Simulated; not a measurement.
```xyz
14
Lattice="-10.3534 0.0000 0.0694 0.0000 3.1973 0.0000 0.9566 0.0000 -5.6214" Properties=species:S:1:pos:R:3 pbc="T T T"
Sc   -9.4248    0.0000   -1.7157
Sc   -4.2481    1.5986   -1.7504
Al   -6.6915    0.0000   -3.1493
Al   -1.5148    1.5986   -3.1840
Al   -8.9063    1.5986   -4.4587
Al   -3.7296    0.0000   -4.4934
Al   -6.9928    1.5986   -0.3062
Al   -1.8161    0.0000   -0.3409
N    -9.3940    0.0000   -5.4334
N    -4.2173    1.5986   -5.4681
N    -7.3749    0.0000   -1.2997
N    -2.1982    1.5986   -1.3344
N    -4.8113    0.0000   -2.9298
N     0.3654    1.5986   -2.9646
```

Space group Cm; a cell that goes back to a database of computed crystals (as listed there, or changed since), not necessarily the ambient phase; a generated structure, not necessarily the stable one; computed without spin polarisation.

Method: DFT PBE, scalar-relativistic, plane waves, PAW.

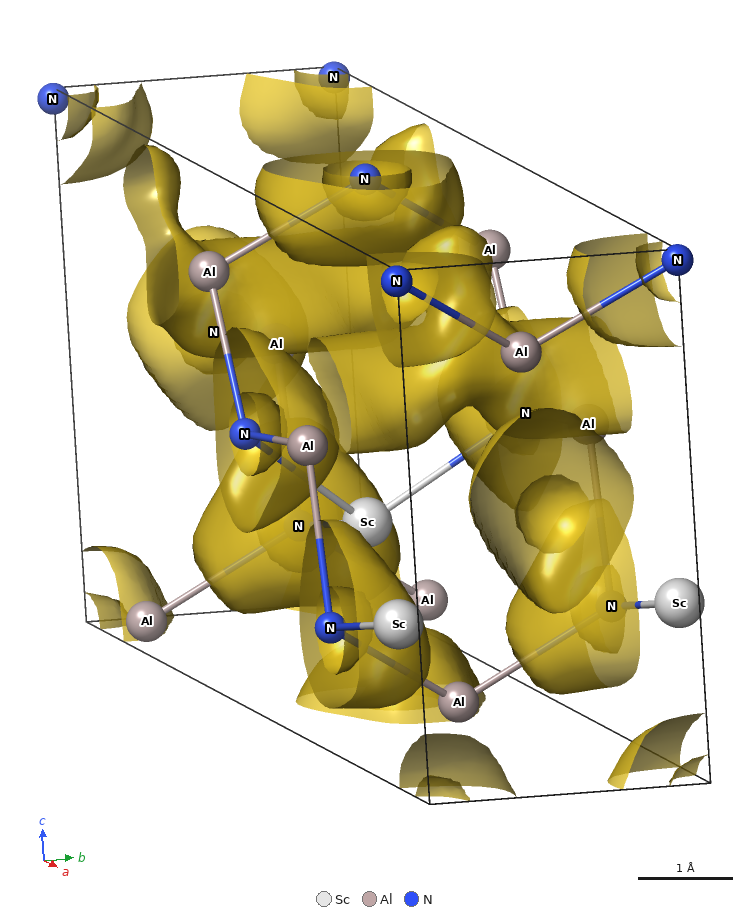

ScAl₃N₃. Isosurface of the electron localisation function at 0.7 (yellow), seen slightly off an axis. Only the valence region is drawn (cores and ρ < 0.01 e/Å³ removed). Sticks mark near contacts.

**Identify the bonds, lone pairs and shells in this picture.**

The surface consists of six regions on N in which the atom's valence shell and bonds are merged and channels that run through the cell in one direction, counted in one cell of 14 atoms. Regions shared between cells count once. Profiles from the grid: Al–N (1.88 Å): the ELF peaks at about 0.85 in the valence shell of N, 0.7 Å from its nucleus, and is about 0.85 at the midpoint. Sc–N (2.06 Å): the ELF peaks at about 0.85 in the valence shell of N, 0.6 Å from its nucleus, and is about 0.25 at the midpoint (no localised pair shows between them).

**Does the calculation make it a metal, or give it a gap?**

It is gapless in this calculation (a metal or semimetal).

The PBE cell relaxation behind this (7 atoms in its input) needed 5.4 min (wall time) on one thread of Arm Neoverse V1, with a peak memory of 0.62 GiB. Launch command: `dft run input.yaml --threads 1 --pin off --max-ram 2560MiB --backend cpu --events-out ev --progress --plain --runs-dir out`. The host was shared, so the time is rough. The program was a development build.
